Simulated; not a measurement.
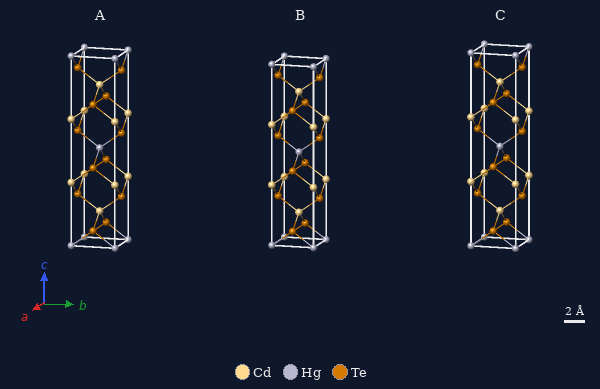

3 geometries from one relaxation of a crystal of Cd$_{2}$HgTe$_{3}$ (a generated structure, set up in I-4m2) (coarse preliminary run), in shuffled order. The picture is a ball-and-stick view of the conventional cell (2 times the calculation's cell), seen slightly off an axis. Lengths and directions refer to the drawn axes.

All numbers below come from DFT PBE, scalar-relativistic, plane waves, PAW. Settings: plane-wave cutoff 420 eV; k-point mesh 6 × 6 × 6; occupations gaussian; smearing width 0.1 eV; no spin polarisation; cell and atoms relaxed; force threshold 0.04 eV/Å; at most 70 steps.

### Put them in the order of the run, from the start to the converged end.

B, A, C. They are steps 0, 1, 4, at +1.171 eV per cell of the calculation, +92.6 meV per cell of the calculation relative to the last. The largest moves relative to the cell, 0.013 Å, are those of Te atoms. By element the largest moves are Te 0.013 Å, Cd 0.004 Å. Hg stays in place. Cell: a = b 4.384 → 4.690 Å (+7.0 %), c 18.600 → 19.837 Å (+6.7 %). Volume +22.0 %. Near-neighbour distances that change, for instance: Hg–Te 2.685 → 2.877 Å, Cd–Te 2.685 → 2.866 Å. The space group stays I-4m2 (No. 119). After 3 accepted moves (4 points after the start) the energy has fallen by 1.171 eV per cell of the calculation. Largest force component: 0.18 eV/Å at the start, 0.0012 eV/Å at the end. The pressure goes from 11.46 to 0.08 GPa. The SCF was repeated once at an unchanged geometry on a basis and grid sized afresh for the cell, which shifted the energy by 7.5 meV per cell of the calculation at most. The run took 5.6 min on 1 thread of Intel(R) Xeon(R) Processor @ 2.50GHz (Skylake/Cascade Lake), on a shared host, peak memory 0.66 GiB.
